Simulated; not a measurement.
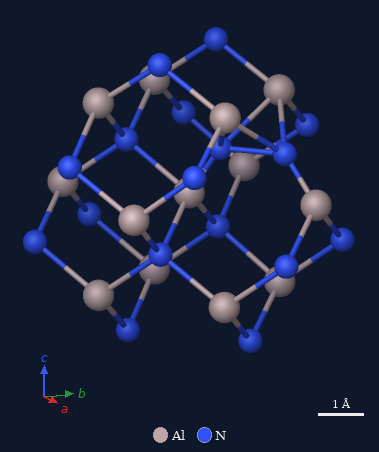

Starting structure of a defect cell of composition Al$_{32}$N$_{33}$. Style: ball-and-stick. Shown: the atoms within 4.2 Å of the atom that moves most (axes of the cell of the calculation (origin shifted)), slightly off an axis.

All numbers below come from an electronic-structure code, DFT, PBEsol, PAW, plane waves.

(plane-wave cutoff 420 eV; k-point mesh 1 × 1 × 1; mesh shifted by (0.25, 0.25, 0.25); collinear spin; atoms relaxed in a fixed cell; force threshold 0.03 eV/Å; at most 80 steps)

```xyz
65
Lattice="8.7554 0.0000 0.0000 0.0000 8.7554 0.0000 0.0000 0.0000 8.7554" Properties=species:S:1:pos:R:3 pbc="T T T"
Al    0.0227    0.0063    8.7400
Al    8.7406    0.0182    4.3832
Al    8.7441    4.3798    0.0073
Al    8.7489    4.3683    4.3545
Al    4.3713    8.7341    0.0058
Al    4.3693    0.0064    4.3669
Al    4.3836    4.4116    8.7541
Al    4.3578    4.3886    4.3850
Al    2.1947    2.1402    0.0208
Al    2.2079    2.1727    4.3780
Al    2.1709    6.5197    0.0058
Al    2.1753    6.5455    4.3938
Al    6.5609    2.1780    0.0086
Al    6.5882    2.2096    4.3714
Al    6.5753    6.5529    8.7518
Al    6.5957    6.5908    4.3814
Al    2.1549    0.0220    2.2166
Al    2.1276    0.0080    6.5934
Al    2.1978    4.3752    2.1847
Al    2.2110    4.3740    6.5592
Al    6.6260    0.0071    2.1823
Al    6.5639    8.7481    6.5684
Al    6.5698    4.3936    2.1909
Al    6.5792    4.4089    6.5533
Al    8.7297    2.1914    2.1708
Al    0.0035    2.2224    6.5480
Al    8.7420    6.5550    2.1736
Al    0.0045    6.5746    6.5861
Al    4.3606    2.2068    2.1901
Al    4.3691    2.1985    6.6209
Al    4.3662    6.5661    2.1692
Al    4.3847    6.5474    6.5872
N     1.1015    1.1449    1.0776
N     1.0640    1.0725    5.4934
N     1.1066    5.4883    1.0856
N     1.1022    5.5003    5.4786
N     5.4215    1.1035    1.0734
N     5.4969    1.0793    5.4533
N     5.4686    5.4419    1.1154
N     4.8934    4.9304    5.4832
N     3.2949    3.3225    1.0864
N     3.2872    3.2886    5.4778
N     3.3195    7.6425    1.1089
N     3.2545    7.6531    5.4639
N     7.6532    3.3049    1.0625
N     7.6101    3.2787    5.4725
N     7.6218    7.6550    1.1262
N     7.6337    7.6807    5.4767
N     3.2936    1.0837    3.2902
N     3.2609    1.0913    7.6560
N     3.2657    5.5032    3.2961
N     3.2859    5.4472    7.6160
N     7.6432    1.0965    3.2843
N     7.6482    1.0945    7.5883
N     7.6342    5.4823    3.2646
N     7.6547    5.4639    7.6612
N     1.0808    3.2382    3.3062
N     1.1073    3.2832    7.6547
N     1.0766    7.6246    3.2877
N     1.1351    7.6581    7.6559
N     5.4962    3.2672    3.2763
N     5.4855    3.2524    7.6399
N     5.4479    7.6665    3.2675
N     5.4847    7.6907    7.6412
N     6.0194    6.0588    5.4834
```

Q: Where does the relaxation end?

A: After 7 geometry steps the energy has fallen by 11.799 eV per cell of the calculation. The largest force component goes from 26 to 0.017 eV/Å. The largest moves, 0.29 Å, are those of Al8 and Al16. Al8 goes along [−2 −2 −1]. Largest moves by element: Al 0.29 Å, N 0.23 Å. The cell doesn't change. Among the contacts that change: Al8–N40 1.337 → 1.815 Å, Al16–N65 1.353 → 1.789 Å, N40–N65 1.594 → 1.351 Å, Al24–N40 2.064 → 1.963 Å. Among the angles between lasting bonds that change: Al24–N40–Al32 97.1° → 109.4°, Al24–N65–Al32 97.5° → 105.9°, N40–Al8–N51 117.6° → 109.5°.

The end point in the same view:

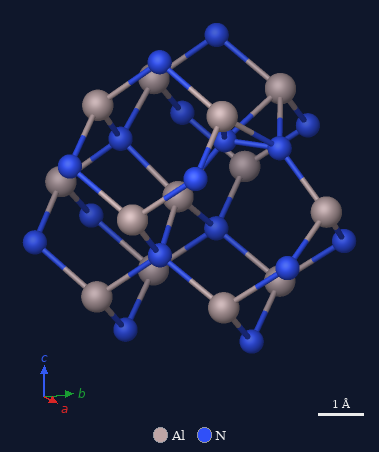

Timing: the PBEsol relaxation behind this (65 atoms in its input) took 87 s of wall time on 7 threads of Arm Neoverse V2. The command was `dft run in.yaml --threads 7 --pin off --max-ram 13300MiB --runs-dir r --events-out ev --progress --plain`. The host was shared, and the program was a development build.
